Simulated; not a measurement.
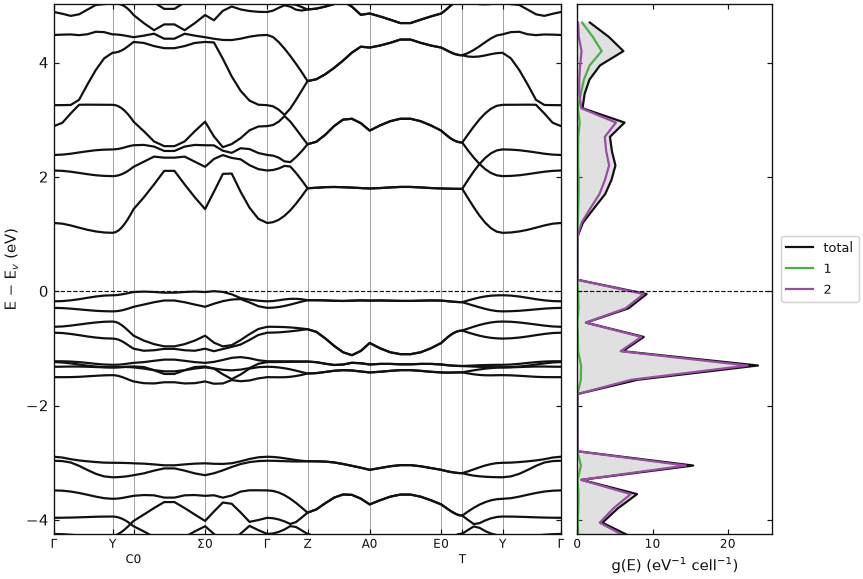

Band structure and density of states. Energies are counted from the top of the valence band. The path runs straight from each named point to the next. The partial curves are projected on Löwdin-orthogonalised atomic shells.

System: Rb₂S₃, space group Cmc2_1 (No. 36), 10 atoms in the cell, a structure borrowed from another compound.

DFT with PBE, PAW plane waves, no spin polarisation, 4×4×4 k mesh, Fermi-Dirac smearing of 0.076 eV.

### Assign each number in the legend. The candidates: Rb 5s, S 3p.

1 is Rb 5s; 2 is S 3p.

### Is there a gap? Give its size, its kind and where the band edges lie.

A semiconductor. The gap along this path is 1.02 eV and indirect, from the valence-band top between Σ0 and Γ to the conduction-band bottom at Y; the smallest direct gap is 1.09 eV, at Y.

The structure was built from a prototype or by substitution, so it need not be a known phase. The atoms aren't at rest in this cell (largest force 1.7 eV/Å), so the relaxed material can differ.

Run time: the run behind this (10 atoms in its input) took 2.2 min (wall time) on one thread of Intel Xeon Platinum 8375C (Ice Lake). The command was `dft run input.yaml --threads 1 --pin off --max-ram 2560MiB --backend cpu --events-out ev --progress --plain --runs-dir out`. The host was shared, and the program was a development build.
